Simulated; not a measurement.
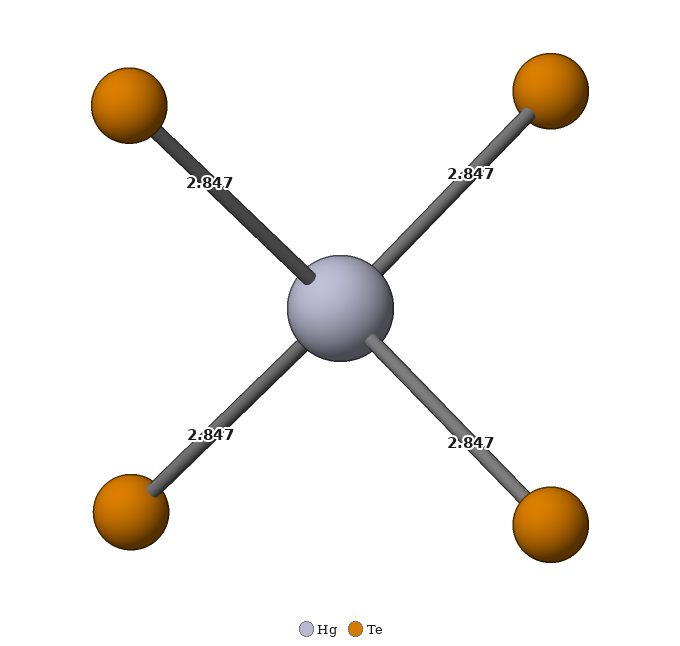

The surroundings of site Hg1 (at 0.500, 0.500, 0.500) in CdHgTe2 in space group P-4m2, with bond lengths in Å.

Source of the atomic positions: the geometry relaxed with DFT, r2SCAN, plane waves, PAW; the starting structure was generated, so it need not be a known form of this composition.

```
Cd Te Hg
1.0
     4.64832    0.00000    0.00000
     0.00000    4.64832    0.00000
     0.00000    0.00000    6.54946
Cd Te Hg
1 2 1
Direct
  0.00000 0.00000 0.00000
  0.00000 0.50000 0.24886
  0.50000 0.00000 0.75114
  0.50000 0.50000 0.50000
```

Bond valence s = exp((R0 − d)/b), R0 fitted to published crystal structures with b = 0.37 Å; R0 in Å: Hg2+–Te 2.573.

> Calculate the bond-valence sum of Hg1 from the bonds drawn.

4 × 0.477 = 1.91 v.u., against a formal valence of 2: a close match.

Further R0 (Å): Cd2+–Te 2.556.

> And over the whole structure?

```tsv
site	x, y, z	formal valence	bond-valence sum	difference
Cd1	0.000, 0.000, 0.000	+2	1.86	-0.14
Te1	0.000, 0.500, 0.249	−2	1.88	-0.12
Hg1	0.500, 0.500, 0.500	+2	1.91	-0.09
```

These sums include all anions within 5 Å. The global instability index (root mean square of the differences over all atoms) is 0.12 v.u.: moderate strain, common in real structures.

Cost: the r2SCAN relaxation behind this (4 atoms in its input) took 95 s of wall time on 2 threads of Intel Xeon Platinum 8259CL (Skylake/Cascade Lake). The command was `dft run input.yaml --threads 2 --pin off --max-ram 2211MiB --backend cpu --events-out ev --progress --plain --runs-dir out`. The host was shared, so the time is rough. The program was a development build.
